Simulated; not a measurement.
System: CdCu₂GeSe₄, space group I-42m (No. 121), 8 atoms in the cell, stannite type.

```cif
data_structure
_symmetry_space_group_name_H-M 'I-42m'
_symmetry_Int_Tables_number 121
_cell_length_a 5.7719
_cell_length_b 5.7719
_cell_length_c 11.0921
_cell_angle_alpha 90.000
_cell_angle_beta 90.000
_cell_angle_gamma 90.000
_cell_volume 369.53
loop_
_atom_site_label
_atom_site_type_symbol
_atom_site_symmetry_multiplicity
_atom_site_Wyckoff_symbol
_atom_site_fract_x
_atom_site_fract_y
_atom_site_fract_z
_atom_site_occupancy
Cu1 Cu 4 d 0.00000 0.50000 0.25000 1
Cd1 Cd 2 a 0.00000 0.00000 0.00000 1
Ge1 Ge 2 b 0.50000 0.50000 0.00000 1
Se1 Se 8 i 0.73063 0.73063 0.13525 1
```

Method: DFT, PBE0, plane waves, PAW, no spin polarisation, 4×4×4 k mesh, 420 eV cutoff.

Predict the main features of the density of states.

There is a gap; over the k points computed it is 1.45 eV (direct among those points). The upper group of valence states starts about 6.2 eV under the valence-band top, with a gap beneath it; it holds about 42 electrons a cell. Within the window shown, the tallest peak of the filled states lies 9.9 eV under the valence-band top, at about 21 states per eV and cell.

The atoms aren't at rest in this cell (largest force 0.4 eV/Å), so the relaxed material can differ.

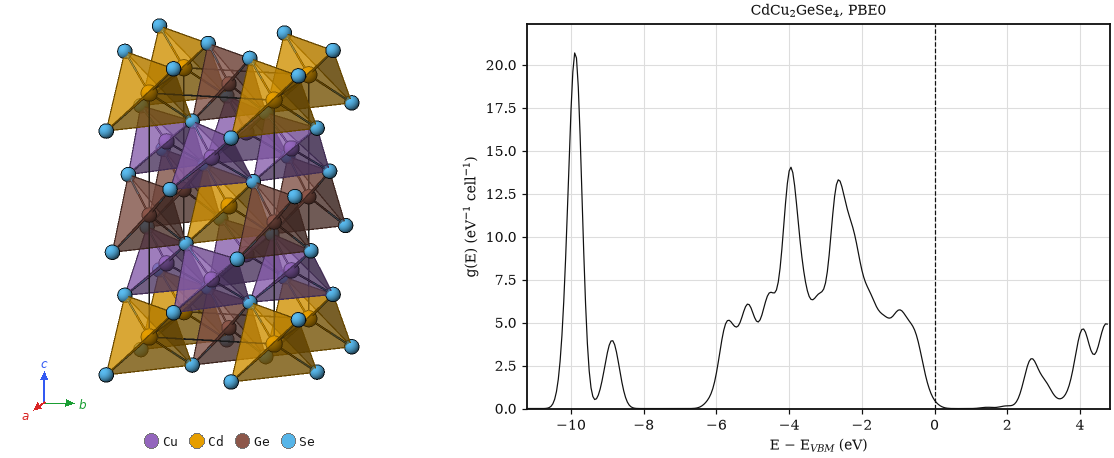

Density of states, beside the structure. Energies are counted from the top of the valence band. The curve is built from the levels of the k mesh with Gaussians 0.4 eV wide, which also blur the band edges.

Timing: the PBE0 single point behind this (8 atoms in its input) took 5.8 min on 4 threads of Arm Neoverse V1. Launch command: `dft run input.yaml --threads 4 --pin off --max-ram 7372MiB --backend cpu --events-out ev --progress --plain --runs-dir out`. The host was shared, so the time is rough. The program was a development build.
